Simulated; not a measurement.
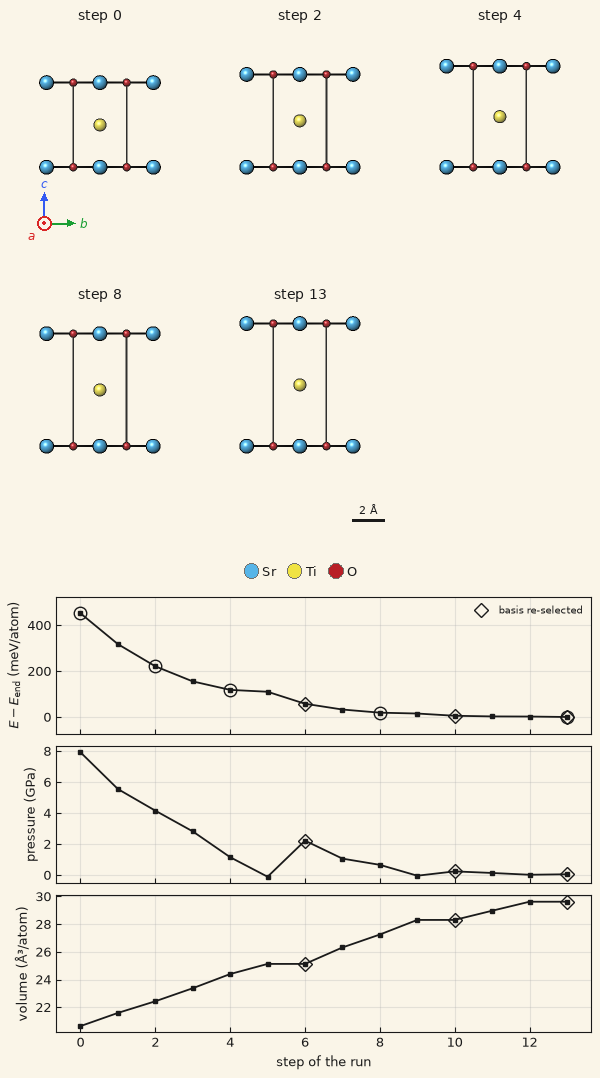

Frames of a relaxation of solid SrTiO (a generated structure, set up in P4/mmm) (coarse preliminary run), marked on the history of the run. The picture is a ball-and-stick view of the cell of the calculation, seen along the a axis.

Level of theory: DFT PBE, scalar-relativistic, plane waves, PAW. (plane-wave cutoff 420 eV; k-point mesh 6 × 6 × 4; occupations gaussian; smearing width 0.1 eV; collinear spin; cell and atoms relaxed; force threshold 0.04 eV/Å; at most 70 steps)

### Describe the path.

The atoms keep their places relative to the cell (all moves are under 0.005 Å). The drawn cell changes as follows: a = b 3.394 → 3.377 Å (−0.5 %), c 5.373 → 7.791 Å (+45.0 %); the volume changes by +43.5 %. Some distances before and after: Sr–Ti 2.687 → 3.895 Å, Sr–Sr 3.394 → 3.377 Å, O–Sr 2.400 → 2.388 Å. The space group stays P4/mmm (No. 123). After 10 accepted moves (13 points after the start) the energy has fallen by 452 meV per atom. All forces vanish by symmetry, so only the cell relaxes. Pressure: 7.92 GPa at the start and 0.05 GPa at the end. At 3 points the geometry stayed and the basis and grid were re-selected for the new cell (energy shift of 52.3 meV per atom at most each time). Cost: 84 s on 1 thread of Arm Neoverse V2, with other jobs on the host, peak memory 0.4 GiB. Energy changes below include the shifts from bases selected anew. From step 0 to 2: volume +8.7 %, energy −231 meV per atom. From step 2 to 4: volume +8.8 %, energy −103 meV per atom. From step 4 to 8: volume +11.7 %, energy −99.3 meV per atom. From step 8 to 13: volume +8.7 %, energy −18.9 meV per atom.

```json
{"step": "0", "E − E(0), meV/atom": "0.00", "pressure, GPa": "7.92", "volume, Å³/atom": "20.635", "note": ""}
{"step": "1", "E − E(0), meV/atom": "-134.32", "pressure, GPa": "5.55", "volume, Å³/atom": "21.588", "note": ""}
{"step": "2", "E − E(0), meV/atom": "-230.97", "pressure, GPa": "4.15", "volume, Å³/atom": "22.429", "note": ""}
{"step": "3", "E − E(0), meV/atom": "-296.77", "pressure, GPa": "2.82", "volume, Å³/atom": "23.371", "note": ""}
{"step": "4", "E − E(0), meV/atom": "-333.73", "pressure, GPa": "1.15", "volume, Å³/atom": "24.396", "note": ""}
{"step": "5", "E − E(0), meV/atom": "-341.89", "pressure, GPa": "-0.11", "volume, Å³/atom": "25.127", "note": ""}
{"step": "6", "E − E(0), meV/atom": "-394.24", "pressure, GPa": "2.22", "volume, Å³/atom": "25.127", "note": "same geometry, new basis"}
{"step": "7", "E − E(0), meV/atom": "-419.37", "pressure, GPa": "1.06", "volume, Å³/atom": "26.314", "note": ""}
{"step": "8", "E − E(0), meV/atom": "-433.07", "pressure, GPa": "0.66", "volume, Å³/atom": "27.250", "note": ""}
{"step": "9", "E − E(0), meV/atom": "-436.80", "pressure, GPa": "-0.04", "volume, Å³/atom": "28.304", "note": ""}
{"step": "10", "E − E(0), meV/atom": "-446.56", "pressure, GPa": "0.24", "volume, Å³/atom": "28.304", "note": "same geometry, new basis"}
{"step": "11", "E − E(0), meV/atom": "-449.42", "pressure, GPa": "0.13", "volume, Å³/atom": "28.968", "note": ""}
{"step": "12", "E − E(0), meV/atom": "-449.95", "pressure, GPa": "0.02", "volume, Å³/atom": "29.620", "note": ""}
{"step": "13", "E − E(0), meV/atom": "-451.95", "pressure, GPa": "0.05", "volume, Å³/atom": "29.620", "note": "same geometry, new basis"}
```
